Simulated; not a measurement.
Run report: Ge₅₂Si₁₂, geometry relaxation (part 2 of 2)

Ge₅₂Si₁₂ (P1, 64 atoms in the cell); DFT, PBEsol, PAW, plane waves; cutoff 420 eV, 1×1×1 k-mesh, Fermi–Dirac smearing of 0.01 eV. The structure was built on a prototype by a generator.

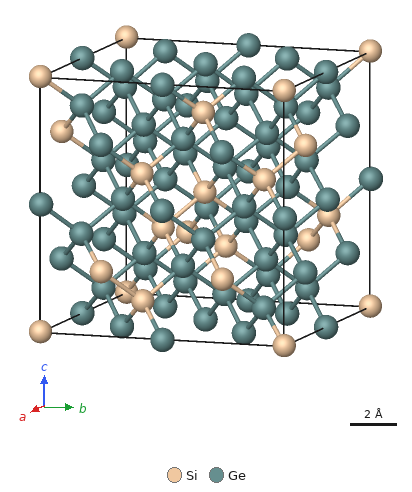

**Figure 1.** The starting structure (ball-and-stick view of the cell of the calculation, seen slightly off an axis).

```
SCF converged after 6 iterations
Free energy (F): -228632.145327 eV
Harris-Foulkes:  -228632.145327 eV  (|F-HF|=2.62e-10)
Internal energy: -228632.145327 eV  (E = F + TS)
E sigma→0 (E₀):  -228632.145327 eV
Fermi energy:    8.001975 eV
--- Per-component energies (eV) ---
  E_band       = -7943.003373
  E_kinetic    = 6297.641253
  E_local      = -137131.797120  (includes V_loc(G=0)·N_el)
  E_nonlocal   = 22187.436909
  E_hartree    = 60508.018141
  E_xc         = -4551.131753
  E_vxc        = -3925.283387  (∫ρ·V_xc dr)
  E_paw        = -108936.649074  (= ΣΔE_a)
  E_vpaw       = -16387.054529  (= ΣTr[D̂ρ^β])
  E_aug_tail   = 0.016342  (compensation charges beyond the density's cutoff)
  E_ewald      = -67053.791437
  E_core_change = 48.111412  (= ΣΔE_core)
  E_smearing   = -0.000000  (= −TS)
  E_closure    = 0.000000  (closes the sum)
  Σ components = -228632.145327   (vs F -228632.145327, Δ=0.00e0)
--- Forces (eV/Å), atoms counted from 1 ---
  atom   1  Si     0.00932904     0.00027275     0.00086944
  atom   2  Si     0.00167260     0.00068311    -0.00134414
  atom   3  Si     0.01119187     0.00248420    -0.00138739
  atom   4  Si    -0.00558436    -0.00512563     0.01054022
  atom   5  Si    -0.00097681     0.01338242     0.00177258
  atom   6  Si    -0.00266552     0.00892624    -0.00040316
  atom   7  Si    -0.00686705    -0.00503547    -0.00348208
  atom   8  Si     0.00518995     0.00293131     0.00296665
  atom   9  Si    -0.00126223    -0.00031913     0.00115662
  atom  10  Si     0.00147692     0.00238697    -0.00500316
  atom  11  Si    -0.00318471     0.00476600     0.00147553
  atom  12  Si    -0.01130539     0.00937389     0.00134313
  atom  13  Ge     0.00671347    -0.00971986     0.00049549
  atom  14  Ge    -0.00107853    -0.00193770    -0.00123897
  atom  15  Ge     0.00053561    -0.00552107    -0.00083627
  atom  16  Ge    -0.00074770    -0.00258278     0.00229720
  atom  17  Ge     0.00480786    -0.00026282     0.00040368
  atom  18  Ge    -0.00472184     0.00018048    -0.00276262
  atom  19  Ge    -0.00539607     0.00294427     0.00749906
  atom  20  Ge    -0.00275539    -0.00292578    -0.00266320
  atom  21  Ge    -0.00120729    -0.00331406     0.00420341
  atom  22  Ge     0.01018328     0.00265029    -0.00124013
  atom  23  Ge    -0.00492042    -0.00184122    -0.00399240
  atom  24  Ge     0.00201962    -0.00328515     0.00264481
  atom  25  Ge     0.00253968     0.00862834     0.00072768
  atom  26  Ge    -0.00476726    -0.00920489    -0.00845642
  atom  27  Ge     0.00057476     0.00223218    -0.00906072
  atom  28  Ge     0.00217398     0.00014087     0.00566293
  atom  29  Ge     0.00040486    -0.00045505     0.00370551
  atom  30  Ge    -0.00269939     0.00136736    -0.00846155
  atom  31  Ge     0.00343815     0.00026083     0.00629651
  atom  32  Ge     0.00016141     0.00089053    -0.00333595
  atom  33  Ge    -0.00080387    -0.00389319    -0.00269781
  atom  34  Ge     0.00061503     0.00317469     0.00736080
  atom  35  Ge     0.00311175    -0.00009194     0.00576871
  atom  36  Ge     0.00445410     0.00709493    -0.00860908
  atom  37  Ge     0.00216247     0.00806937    -0.00056124
  atom  38  Ge    -0.00414990     0.00455630     0.00149382
  atom  39  Ge    -0.00564217    -0.00371680     0.00461923
  atom  40  Ge    -0.00388725    -0.00750486    -0.00448845
  atom  41  Ge     0.00036353     0.00518809     0.00322855
  atom  42  Ge    -0.00271323    -0.00949933     0.00424376
  atom  43  Ge    -0.00544321     0.00345001     0.00105989
  atom  44  Ge    -0.00010959    -0.00973474     0.00000303
  atom  45  Ge     0.00148398     0.00486050    -0.00343762
  atom  46  Ge    -0.00776726     0.00326860    -0.00419308
  atom  47  Ge     0.00169191    -0.00970980     0.00333531
  atom  48  Ge     0.00481864    -0.00540850     0.00582623
  atom  49  Ge    -0.00165302     0.00069667    -0.00175825
  atom  50  Ge     0.00390541    -0.00202252     0.00273084
  atom  51  Ge    -0.00862319    -0.00221306    -0.00050800
  atom  52  Ge    -0.00747185     0.00018361    -0.00773898
  atom  53  Ge     0.00090124     0.00254624    -0.00408700
  atom  54  Ge    -0.00681617     0.00205395     0.00449682
  atom  55  Ge     0.00695796     0.00424286    -0.00157647
  atom  56  Ge    -0.00688632     0.00306808    -0.00267542
  atom  57  Ge    -0.00844436    -0.00037500     0.00183155
  atom  58  Ge     0.01138266    -0.00160666     0.01207510
  atom  59  Ge     0.00689721    -0.00426709    -0.00444539
  atom  60  Ge     0.00492388     0.00301432     0.00531070
  atom  61  Ge     0.00098897    -0.00121215    -0.00727752
  atom  62  Ge     0.00582904    -0.00450106    -0.00572962
  atom  63  Ge     0.00450055    -0.00615560    -0.00173140
  atom  64  Ge     0.00314783     0.00347028    -0.00225958
  max |Σ_I F_I| component: 2.39e-6 eV/Å
--- Stress (GPa, compression-positive) ---
        0.010883       0.009975      -0.003323
        0.009975       0.007229      -0.012806
       -0.003323      -0.012806       0.012051
  P = ⅓ Tr σ = 0.0101 GPa (0.101 kbar)
--- Band table (eV) ---
  k-point 0: bands = ["-16.7016", "-16.7012", "-16.7003", "-16.7001", "-16.6998", "-16.6991", "-16.6986", "-16.6974", "-16.6963", "-16.6946", ... 256 levels left out ..., "-3.7807", "-3.7716", "-2.1835", "-2.1818", "-2.1719", "-2.1673", "-2.1635", "-2.1599", "-2.1582", "-2.1555", "-2.1533", "-2.1488", "-2.1473", "-2.1398", "-2.1011", "-2.0703", "-2.0673", "-2.0372", "-2.0204", "-1.9941", "-1.9706", "-1.9017", "-1.8553", "-1.7975", "-1.7296", "-1.7174", "0.6342", "0.6397", "0.6533",
      "0.6630", "0.6802", "0.6962", "0.6988", "0.7151", "0.7239", "0.7345", "0.7456", "0.7539", "0.7930", "0.8398", "0.8510", "0.8857", "0.9111", "0.9280", "0.9726", "1.0218", "1.0773", "1.2080", "1.2398", "1.2517", "3.3346", "3.3625", "3.3917", "3.4610", "3.5446", "3.5596", "3.5765", "3.5999", "4.2278", "4.2452", "4.2567", "4.2616", "4.2687", "4.2716", "4.2852", "4.2903", "4.3042", "4.3059", "4.3080",
      "4.3137", "4.3195", "4.3273", "4.3291", "4.3411", "4.3512", "4.3564", "4.3676", "4.3797", "4.3897", "4.3916", "4.3966", "4.4082", "5.5318", "5.5361", "5.5674", "5.5857", "5.5907", "5.6023", "5.6242", "5.6401", "5.6496", "5.6538", "5.6593", "5.6715", "5.6750", "5.6845", "5.6938", "5.6978", "5.7082", "5.7151", "5.7252", "5.7333", "5.7373", "5.7412", "5.7540", "5.7607", "7.0772", "7.0822", "7.0991",
      "7.1085", "7.1224", "7.1327", "7.1648", "7.1738", "7.1854", "7.1930", "7.2104", "7.2196", "7.2473", "7.2561", "7.2660", "7.2920", "8.7131", "8.7272", "8.7826", "8.8540", "8.8702", "8.9148", "8.9376", "8.9749", "9.1687", "9.1831", "9.2106", "9.2213", "9.2588", "9.2684", "9.2904", "9.3156", "9.3374", "9.3560", "9.3675", "9.3955", "9.3998", "9.4167", "9.4513", "9.4645", "9.4849", "9.5052", "9.5188",
      "9.5662", "9.5862", "9.6028", "9.6171", "9.6323", "11.4316", "11.4382", "11.4501", "11.4945", "11.4975", "11.5327", "11.5558", "11.5645", "11.5765", "11.5890", "11.6073", "11.6295", "11.6435", "11.6519", "11.6769", "11.7012", "12.0810", "12.1016", "12.1104", "12.1425", "12.1699", "12.1760", "12.1978", "12.1993", "12.2144", "12.2335", "12.2464", "12.2583", "12.2770", "12.3059", "12.3109", "12.3345", "12.3506", "12.3581", "12.3972",
      "12.4012", "12.4227", "12.4744", "12.4865", "12.4970", "13.1166", "13.1375", "13.1872", "13.2004", "13.2165", "13.2567"]
--- Relaxed structure (3 steps of the walk, 3 accepted, 1 SCFs on fresh bases) ---
  F+E_penalty+E_count = -228632.14532740 eV   max|allowed force component| = 1.338e-2 eV/Å   (the final SCF, on the basis selected at the relaxed cell)
  cell:  # Å, volume = 1423.4736 Å³
    - [11.249066287606997, -9.53588559225956e-145, -8.73046361105401e-146]
    - [-9.53588559225956e-145, 11.249066287606997, -4.879794083690896e-145]
    - [-8.73046361105401e-146, -4.879794083690896e-145, 11.249066287606997]
  atoms:
    - { symbol: Si, position: [-0.0005438957709174295, 0.0006278641194149042, 0.00033984081861188444] }
    - { symbol: Si, position: [0.5020862430423285, 0.4988686901713058, 0.49748415719950195] }
    - { symbol: Si, position: [0.8760870664330528, 0.3738330339080158, 0.12701387152779497] }
    - { symbol: Si, position: [0.8747473586983027, 0.3759458247702899, 0.6246360636964842] }
    - { symbol: Si, position: [0.8735258000957691, 0.8765388831700422, 0.6266861331706909] }
    - { symbol: Si, position: [0.2489860220670974, 0.5002398490653854, 0.25058339955685005] }
    - { symbol: Si, position: [0.7531526782256897, -0.0011481582623536993, 0.7484537776136689] }
    - { symbol: Si, position: [0.8750671910774572, 0.6244873824642491, 0.8748612347095359] }
    - { symbol: Si, position: [-0.001373290634351936, 0.2523138713684571, 0.24736503738504828] }
    - { symbol: Si, position: [0.002529185003251431, 0.7516793151430717, 0.25172399209853225] }
    - { symbol: Si, position: [0.12252085452918136, 0.8732039151886092, 0.37392407334443417] }
    - { symbol: Si, position: [0.6247187166410623, 0.3772999427996469, 0.37724977497520845] }
    - { symbol: Ge, position: [0.998894635613404, -0.0032099600848510073, 0.4992761390794347] }
    - { symbol: Ge, position: [-0.0036057340352671752, 0.5009618860793191, 1.002197658910725] }
    - { symbol: Ge, position: [0.9986009149506323, 0.49847404163049513, 0.5003582043019216] }
    - { symbol: Ge, position: [0.5013137950895646, 1.0006845891946285, 0.9995738245216418] }
    - { symbol: Ge, position: [0.5008632185434021, 0.0006438672457600236, 0.5008108167339632] }
    - { symbol: Ge, position: [0.4998128392484146, 0.5003068113781869, 0.000527228545707462] }
    - { symbol: Ge, position: [0.12002455179168606, 0.12529453790505202, 0.12518291962953745] }
    - { symbol: Ge, position: [0.12412862516604825, 0.1250313566207466, 0.6236462776934665] }
    - { symbol: Ge, position: [0.1244233656740392, 0.6253559545883871, 0.129467660083925] }
    - { symbol: Ge, position: [0.1228305957525407, 0.6262080484713933, 0.6251652672311736] }
    - { symbol: Ge, position: [0.6257305977939286, 0.12690909428096864, 0.12598756536595415] }
    - { symbol: Ge, position: [0.629058602838791, 0.12388633935117851, 0.6265554225967256] }
    - { symbol: Ge, position: [0.6270974447573675, 0.6242442027783958, 0.12479936795678938] }
    - { symbol: Ge, position: [0.6250334625563165, 0.6227205648208757, 0.6224512710721333] }
    - { symbol: Ge, position: [0.248303052697478, 0.25048878526182106, 0.0013892575594889693] }
    - { symbol: Ge, position: [0.2495122845228882, 0.25133795512634755, 0.4983124888535043] }
    - { symbol: Ge, position: [0.24837820736762303, 0.7502269112760803, 1.0010579721577213] }
    - { symbol: Ge, position: [0.2475687799290996, 0.750302364248782, 0.4969606769225754] }
    - { symbol: Ge, position: [0.753433856116824, 0.25080628023035356, 1.0018280686510455] }
    - { symbol: Ge, position: [0.7502383694389557, 0.2544767548076667, 0.5004297451203723] }
    - { symbol: Ge, position: [0.753622567219194, 0.7489693418560014, -0.0018297293048737799] }
    - { symbol: Ge, position: [0.7519959041113479, 0.7521603893411422, 0.5018602652920208] }
    - { symbol: Ge, position: [0.3728836775846993, 0.377313110574229, 0.12764174796406041] }
    - { symbol: Ge, position: [0.37791706984120077, 0.3768281065623475, 0.6221450433828528] }
    - { symbol: Ge, position: [0.3746105693474807, 0.8752826343317303, 0.12564156034641738] }
    - { symbol: Ge, position: [0.3737068843554334, 0.8748341198348557, 0.6239762170862402] }
    - { symbol: Ge, position: [0.8802762857992886, 0.8744774462969951, 0.12490095770430434] }
    - { symbol: Ge, position: [0.24606220590561564, 0.9988615570948541, 0.2516637488252744] }
    - { symbol: Ge, position: [0.24883197103325042, 1.0003190594452853, 0.7505436935656805] }
    - { symbol: Ge, position: [0.2505484144519032, 0.5010008960455176, 0.7490055699689014] }
    - { symbol: Ge, position: [0.752082211071782, 1.0004490370938839, 0.24934223812668477] }
    - { symbol: Ge, position: [0.7511918129020309, 0.4970403571842339, 0.2512398921755898] }
    - { symbol: Ge, position: [0.7536826879333587, 0.5002930820967482, 0.7495396700948648] }
    - { symbol: Ge, position: [0.37480356813214455, 0.12501111636186837, 0.37510578035041403] }
    - { symbol: Ge, position: [0.3747454843277252, 0.12609817924785777, 0.8752413423578638] }
    - { symbol: Ge, position: [0.37477812292381746, 0.6208155220818411, 0.3748527572914578] }
    - { symbol: Ge, position: [0.3749362796359076, 0.6260438968964855, 0.8753040462495884] }
    - { symbol: Ge, position: [0.8768736750012132, 0.1287470160800058, 0.37351818524721614] }
    - { symbol: Ge, position: [0.875333339686743, 0.12157380893996343, 0.8747216528740547] }
    - { symbol: Ge, position: [0.8772653531728438, 0.6275218717501729, 0.37397770049044027] }
    - { symbol: Ge, position: [-0.0027841152686088025, 0.2508732613790607, 0.7478919921119984] }
    - { symbol: Ge, position: [-0.004642135550863666, 0.7512603668656483, 0.7511701347071036] }
    - { symbol: Ge, position: [0.5013532474363398, 0.25333226151180566, 0.2530717114577998] }
    - { symbol: Ge, position: [0.50184311985997, 0.2502905353194183, 0.7498242244230447] }
    - { symbol: Ge, position: [0.500472504057984, 0.7487298654079776, 0.250521099174917] }
    - { symbol: Ge, position: [0.5006611268677192, 0.7497831992396781, 0.7485117937875558] }
    - { symbol: Ge, position: [0.1237494669003761, 0.3752824552220797, 0.3705574767230501] }
    - { symbol: Ge, position: [0.1231455098574723, 0.37609406668661494, 0.8748197475908784] }
    - { symbol: Ge, position: [0.12180367116997345, 0.876901365689839, 0.8772313292701124] }
    - { symbol: Ge, position: [0.6272551743157464, 0.3756365621127513, 0.8757750464361025] }
    - { symbol: Ge, position: [0.6259573135205698, 0.8755121158035092, 0.37533661269713814] }
    - { symbol: Ge, position: [0.6285556371746791, 0.8763415965278722, 0.8721553024470744] }
--- Löwdin populations: 64 sites ---
  site symbol       q [e]
     0     Si      3.8818
     1     Si      3.9084
     2     Si      3.9060
     3     Si      3.8828
     4     Si      3.9064
     5     Si      3.8822
     6     Si      3.9084
     7     Si      3.8819
     8     Si      3.9067
     9     Si      3.9066
    10     Si      3.9082
    11     Si      3.9069
    12     Ge     14.0233
    13     Ge     14.0231
    14     Ge     14.0010
    15     Ge     13.9802
    16     Ge     13.9817
    17     Ge     13.9815
    18     Ge     14.0280
    19     Ge     13.9787
    20     Ge     14.0262
    21     Ge     13.9772
    22     Ge     13.9804
    23     Ge     14.0031
    24     Ge     13.9787
    25     Ge     14.0015
    26     Ge     13.9785
    27     Ge     13.9794
    28     Ge     13.9796
    29     Ge     14.0021
    30     Ge     14.0031
    31     Ge     14.0249
    32     Ge     14.0016
    33     Ge     14.0026
    34     Ge     14.0039
    35     Ge     14.0037
    36     Ge     13.9797
    37     Ge     13.9801
    38     Ge     14.0257
    39     Ge     14.0012
    40     Ge     13.9817
    41     Ge     13.9801
    42     Ge     13.9779
    43     Ge     14.0237
    44     Ge     14.0280
    45     Ge     13.9793
    46     Ge     13.9832
    47     Ge     14.0266
    48     Ge     13.9838
    49     Ge     13.9974
    50     Ge     14.0253
    51     Ge     13.9977
    52     Ge     14.0025
    53     Ge     14.0261
    54     Ge     14.0034
    55     Ge     13.9790
    56     Ge     13.9794
    57     Ge     13.9790
    58     Ge     14.0272
    59     Ge     13.9772
    60     Ge     14.0038
    61     Ge     13.9780
    62     Ge     13.9813
    63     Ge     14.0027
  spilling = 0.001751 (of n_electrons = 776.000000)
```

## Key numbers

```tsv
quantity	value
outcome	converged
space group (tolerance 0.01 Å)	P1 (1)
electrons treated	776
free energy	−228632.1453 eV
Fermi energy	8.002 eV
pressure	0.01 GPa
largest force (length of the vector) at the end	0.016 eV/Å
final cell	a = 11.249 Å, b = 11.249 Å, c = 11.249 Å, α = 90.00°, β = 90.00°, γ = 90.00°
wall time	7.3 s (CPU time 8.7 s)
peak memory	2.1 GiB
```

## Remarks

The k-point mesh may be coarse for a cell of this size, so the results may not be converged.

Hardware: one NVIDIA GB300 GPU, with 8 threads of Arm Neoverse V2. The host was shared, and the program was a development build.
